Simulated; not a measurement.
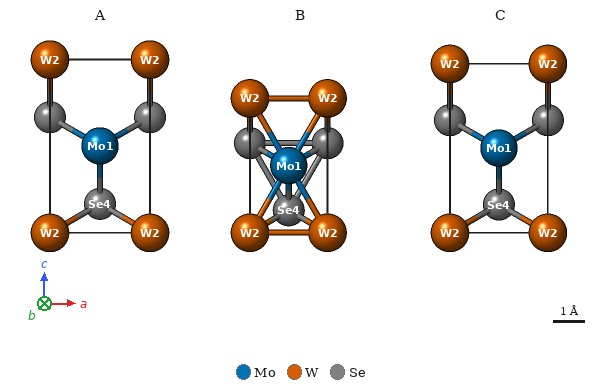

3 geometries from one relaxation of solid MoWSe₄ (a generated structure, set up in Pmm2) (coarse preliminary run), in shuffled order. Style: ball-and-stick. Shown: the cell of the calculation, along the b axis.

Level of theory: DFT PBE, scalar-relativistic, plane waves, PAW. Settings: plane-wave cutoff 420 eV; k-point mesh 6 × 2 × 4; occupations gaussian; smearing width 0.1 eV; collinear spin; cell and atoms relaxed; force threshold 0.04 eV/Å; at most 70 steps.

Put them in the order of the run, from the start to the converged end.

B, C, A. They are steps 0, 9, 23, at +8772 meV per atom, +80.6 meV per atom relative to the last. The largest moves relative to the cell, 0.84 Å, are those of Se atoms. By element the largest moves are Se 0.84 Å, W 0.01 Å, Mo 0.01 Å. The volume changes by +7.9 %, with a 2.574 → 3.321 Å (+29.0 %), b 12.924 → 8.383 Å (−35.1 %), c 4.459 → 5.751 Å (+29.0 %). Near-neighbour distances that change, for instance: Se–Se 2.579 → 3.349 Å, Mo–W 2.574 → 3.331 Å, W–W 2.574 → 3.321 Å, Mo–Mo 2.574 → 3.321 Å. The space group stays Pmm2 (No. 25). Over 20 accepted moves (23 points after the start) the energy falls by 8772 meV per atom. The largest force component goes from 36 to 0.008 eV/Å. Pressure: 190.30 GPa at the start and −0.02 GPa at the end. The line search rejected the trial step at point 11 of the run, counted from 0. The SCF was repeated twice at an unchanged geometry on a basis and grid sized afresh for the cell, which shifted the energy by 51.3 meV per atom at most. The program noted that the starting moments weren't kept. The run took 35 min on 1 thread of Intel(R) Xeon(R) Processor @ 2.50GHz (Skylake/Cascade Lake), on a shared host, peak memory 0.64 GiB.

Limits of the set-up: without a dispersion correction the spacing of layers or molecules that only dispersion holds together is unreliable.
